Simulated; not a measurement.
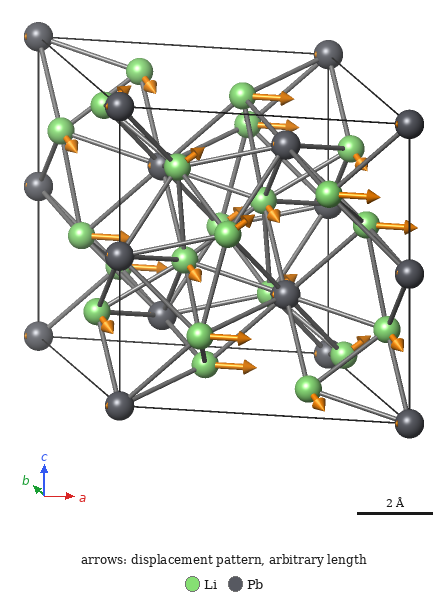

One vibrational mode of a crystal of Li₃Pb (a generated structure) at the zone centre. The orange arrows are the displacements of the atoms (eigenvector over the root of the mass), of arbitrary overall length and sign. The picture is a ball-and-stick view of the conventional cell (3 times the calculation's cell), seen slightly off an axis. Lengths and directions refer to the drawn axes.

Level of theory: DFT PBE, scalar-relativistic, plane waves, PAW. (plane-wave cutoff 420 eV; k-point mesh 6 × 6 × 6; occupations fermi dirac; smearing width 0.15 eV; no spin polarisation)

The frequencies depend somewhat on the k-mesh and the smearing.

> Describe the mode and give its frequency.

This is the E_u mode (doubly degenerate; one member of the set is drawn) at 236 cm⁻¹, optical level 9 of 14, counted from below, infrared-active by symmetry. The kinetic energy is shared as Li 94 %, Pb 6 %. In this calculation the crystal has no gap, so free carriers would screen its infrared response.

The PBE phonon run behind this took 77 s of wall time on 4 threads of Arm Neoverse V1, with a peak memory of 2.1 GiB. Launch command: `dft run input.yaml --threads 4 --pin off --max-ram 8192MiB --backend cpu --events-out ev --progress --plain --runs-dir out`. The host was shared, and the program was a development build.
